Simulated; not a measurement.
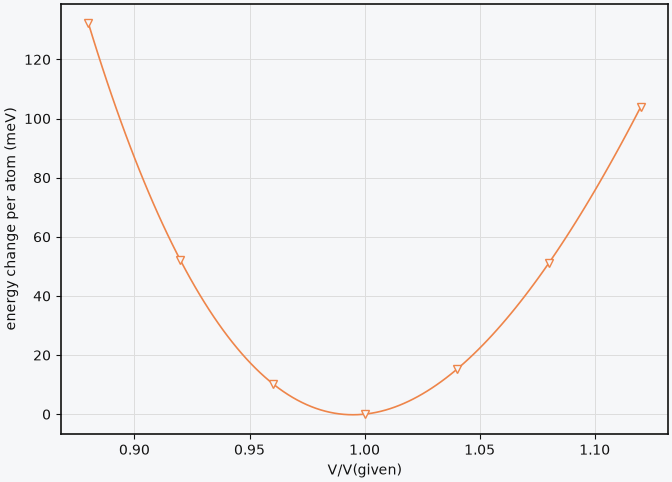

The figure shows the energy change per atom against V/V(given) for Nb, space group Pm-3m (No. 221).

Starting cell:
```
Nb
1.0
     2.73753    0.00000    0.00000
     0.00000    2.73753    0.00000
     0.00000    0.00000    2.73753
Nb
1
Direct
  0.00000 0.00000 0.00000
```

Computed with an electronic-structure code: plane-wave DFT, scalar-relativistic PAW made under PBE with cores redone for the functional, no dispersion; the given relaxed cell is scaled uniformly, energy at zero smearing counts from the unscaled cell, pressure at the given Fermi-Dirac smearing is positive in compression. Level: RPBE, no spin polarisation.

```json
{"setting": "wave cutoff", "value": "420 eV"}
{"setting": "smearing width", "value": "0.1 eV"}
{"setting": "k mesh", "value": "13×13×13"}
```

V(given) is 20.52 Å³/atom.

From this curve and the settings, what does the calculation give for the pressure at the same points?

The pressure falls from 19.99 GPa at V/V(given) 0.88 to −11.40 GPa at 1.12, and changes sign near 1.00.

```
V/V(given)  pressure (GPa)
      0.88           19.99
      0.92           11.78
      0.96            5.09
      1.00           -0.36
      1.04           -4.81
      1.08           -8.44
      1.12          -11.40
```

Timing: 7 timed runs behind this (RPBE equation of state) took 0.48 to 1.1 s of wall time each (median 0.68 s), on 2 threads (processor not recorded). The program was a development build.
